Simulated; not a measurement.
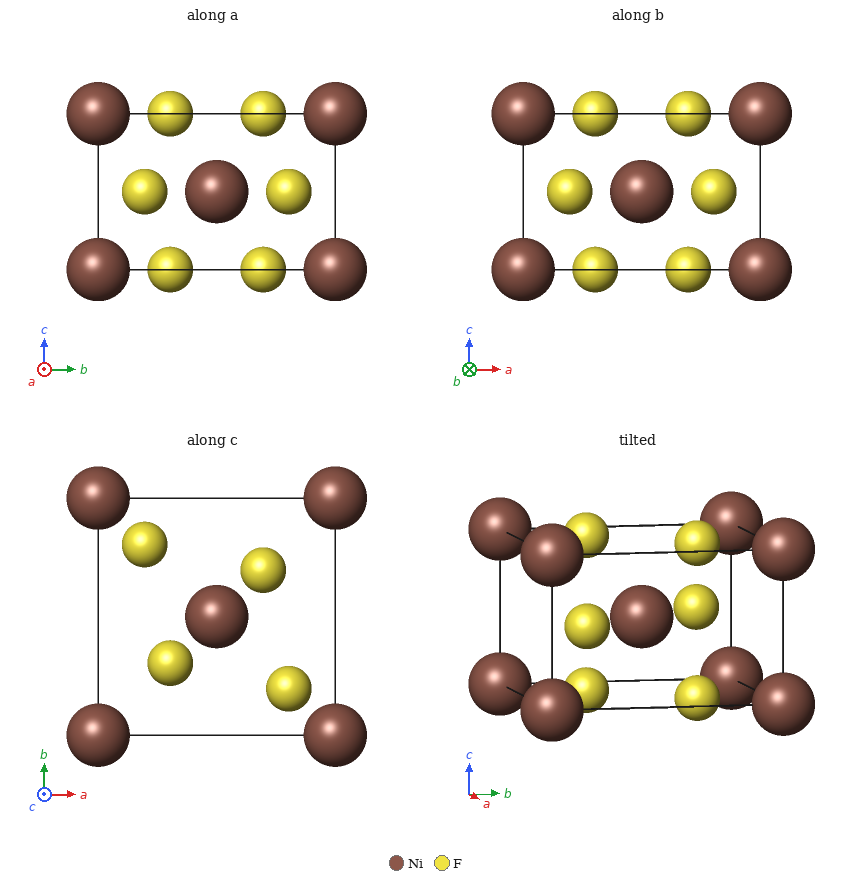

View along the a axis, along the b axis, along the c axis and slightly off an axis, drawn as a spheres-only model. The conventional unit cell is outlined; an atom on or near a face, edge or corner is repeated at each equivalent position.

Lattice parameters: a = 4.5936 Å, b = 4.5936 Å, c = 3.0196 Å, α = 90.000°, β = 90.000°, γ = 90.000°.

Give the structure in the form of a CIF in P1 with every atom of the cell, with free fractional coordinates to two decimals.

```cif
data_structure
_symmetry_space_group_name_H-M 'P 1'
_symmetry_Int_Tables_number 1
_cell_length_a 4.5936
_cell_length_b 4.5936
_cell_length_c 3.0196
_cell_angle_alpha 90.000
_cell_angle_beta 90.000
_cell_angle_gamma 90.000
_cell_volume 63.72
loop_
_atom_site_label
_atom_site_type_symbol
_atom_site_fract_x
_atom_site_fract_y
_atom_site_fract_z
_atom_site_occupancy
Ni1 Ni 0.00 0.00 0.00 1
Ni2 Ni 0.50 0.50 0.50 1
F1 F 0.30 0.30 0.00 1
F2 F 0.70 0.70 0.00 1
F3 F 0.80 0.20 0.50 1
F4 F 0.20 0.80 0.50 1
```

Shown is a generated cell, made by putting these elements into a known structure type (the compound may or may not exist in this form), as it stood before any relaxation. The program was used for an electronic-structure calculation on it.

At this level of theory the cell isn't at rest (compressed, at 14 GPa), so its distances can differ from those at equilibrium, the more so the softer the solid.

Cost: the run behind this (6 atoms in its input) took 55 s (wall time) on one thread (processor not recorded). The program was a development build.
